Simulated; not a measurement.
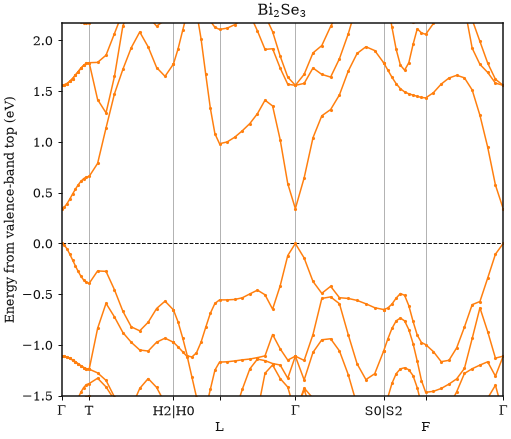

Band structure. Energies are counted from the top of the valence band.

### What lattice type does the k path imply?

A rhombohedral lattice: the path Γ–T–H2|H0–L–Γ–S0|S2–F–Γ runs through the special points of its Brillouin zone.

Structure: Bi2Se3, space group R-3m (No. 166), 5 atoms in the cell, tetradymite type.

Method: DFT, PBE, plane waves, PAW, no spin polarisation, 8×8×8 k mesh, 420 eV cutoff.

### Metal, semiconductor or insulator, and what is the gap?

The material is gapped. The gap along this path is 0.34 eV and direct: both edges lie at Γ.

### How many bands meet at the valence-band top?

The top valence level at Γ is a single band, not degenerate (spin aside).

### What are the direct gaps at T, F and L?

The direct gaps are 1.05 eV at T, 2.43 eV at F and 1.54 eV at L.

Spin-orbit coupling is left out, which matters for Bi.

Time and hardware: the PBE band structure behind this (5 atoms in its input) took 15 s of wall time on 2 threads of AMD EPYC 7R13 (Zen 3), with a peak memory of 0.8 GiB. The host was shared with other jobs. The program was a development build.
